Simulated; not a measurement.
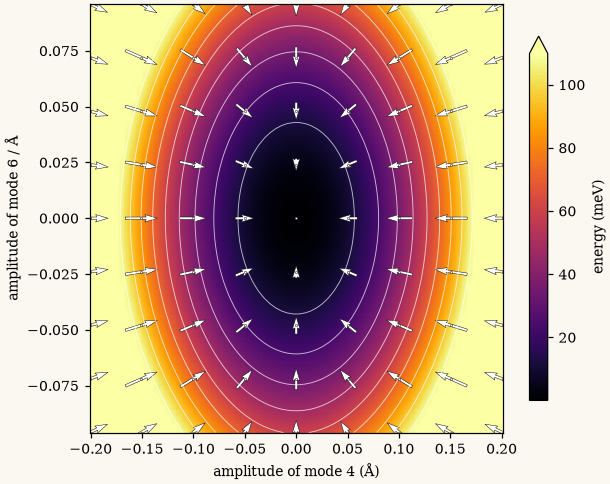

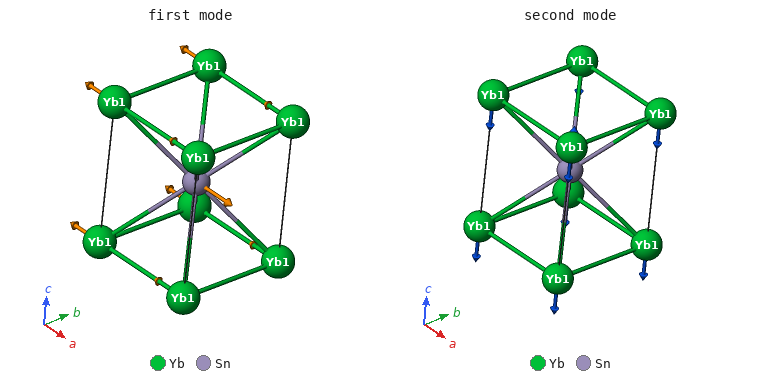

Energy landscape of YbSn (P4/mmm, No. 123; 2 atoms in the cell). The energy is mapped over two normal modes frozen in (zone-centre modes of the 2-atom cell of this scan). First axis: amplitude of mode 4 (101 cm⁻¹), largest displacement. Second axis: amplitude of mode 6 (133 cm⁻¹), largest displacement. Nothing is relaxed (the cell and all other modes fixed). The scan uses a 9 × 9 grid; 25 points were computed and 56 follow by symmetry. Points are written as (first, second). Energies: meV per cell, counted from the lowest grid point. These are results of DFT PBEsol, scalar-relativistic, plane waves, PAW, not measurements. Settings: cutoff 420 eV, k-mesh 14×14×10 in the order of the run's cell vectors, gaussian smearing 0.15 eV, no spin polarisation.

The picture shows a smooth colour map with a few white contour lines, dots at the grid points, arrows along the force (downhill), their lengths compressed, one colour for all values above the top of the scale. Between grid points the surface is interpolated. The second picture is the structure at the lowest point

> What does the map say about the system?

The lowest grid point is at (0.000 Å, 0.000 Å). No other kind of well shows on this grid. The highest grid point, (−0.201 Å, −0.096 Å), lies 219 meV above the lowest.

Grid values (meV):

| second ↓, first → | −0.201 | −0.151 | −0.101 | −0.050 | 0.000 | 0.050 | 0.101 | 0.151 | 0.201 |
| --- | --- | --- | --- | --- | --- | --- | --- | --- | --- |
| 0.096 | 219 | 150 | 100 | 70 | 59 | 70 | 100 | 150 | 219 |
| 0.072 | 188 | 121 | 73 | 43 | 34 | 43 | 73 | 121 | 188 |
| 0.048 | 166 | 101 | 53 | 25 | 15 | 25 | 53 | 101 | 166 |
| 0.024 | 152 | 88 | 41 | 13 | 4 | 13 | 41 | 88 | 152 |
| 0.000 | 148 | 84 | 37 | 9 | 0 | 9 | 37 | 84 | 148 |
| −0.024 | 152 | 88 | 41 | 13 | 4 | 13 | 41 | 88 | 152 |
| −0.048 | 166 | 101 | 53 | 25 | 15 | 25 | 53 | 101 | 166 |
| −0.072 | 188 | 121 | 73 | 43 | 34 | 43 | 73 | 121 | 188 |
| −0.096 | 219 | 150 | 100 | 70 | 59 | 70 | 100 | 150 | 219 |

The whole map (25 points run) took 10 min on 2 threads of Intel(R) Xeon(R) CPU @ 2.60GHz (Ice Lake), with other jobs on the host.
